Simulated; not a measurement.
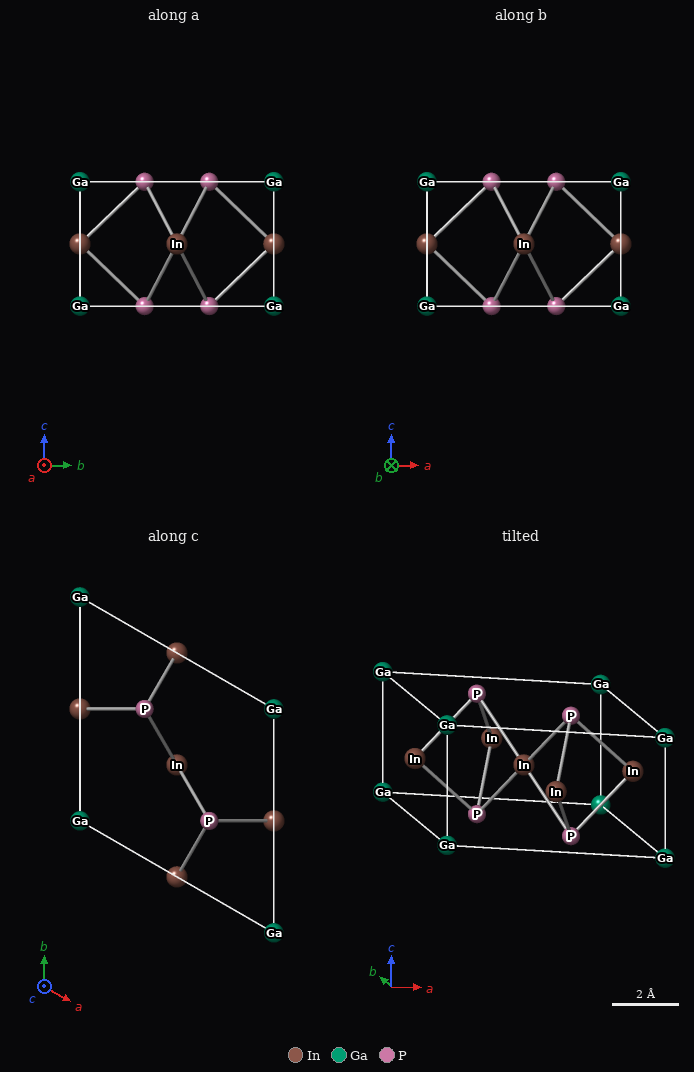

This ball-and-stick model is shown along the a axis, along the b axis, along the c axis and slightly off an axis. The frame is the conventional unit cell; atoms at its boundary are shown with their periodic copies.

Lattice parameters: a = 6.882 Å, b = 6.882 Å, c = 3.821 Å, α = 90.00°, β = 90.00°, γ = 120.00°.

**Put the structure into a table of Wyckoff sites.**

Space group P6/mmm (No. 191).
```
atom  site       x       y       z
  In    3g  0.0000  0.5000  0.5000
  Ga    1a  0.0000  0.0000  0.0000
   P    2c  0.3333  0.6667  0.0000
```

It goes back to a structure type filled with these elements by a generator (whether the compound takes this form wasn't checked). A relaxation with the program, DFT PBE, scalar-relativistic, plane waves, PAW gave the geometry drawn.

Run time: the PBE cell relaxation behind this (6 atoms in its input) took 4.5 min on one thread of Intel Xeon at 2.5 GHz (Skylake/Cascade Lake), with a peak memory of 0.57 GiB. The host was shared, so the time is rough. The program was a development build.
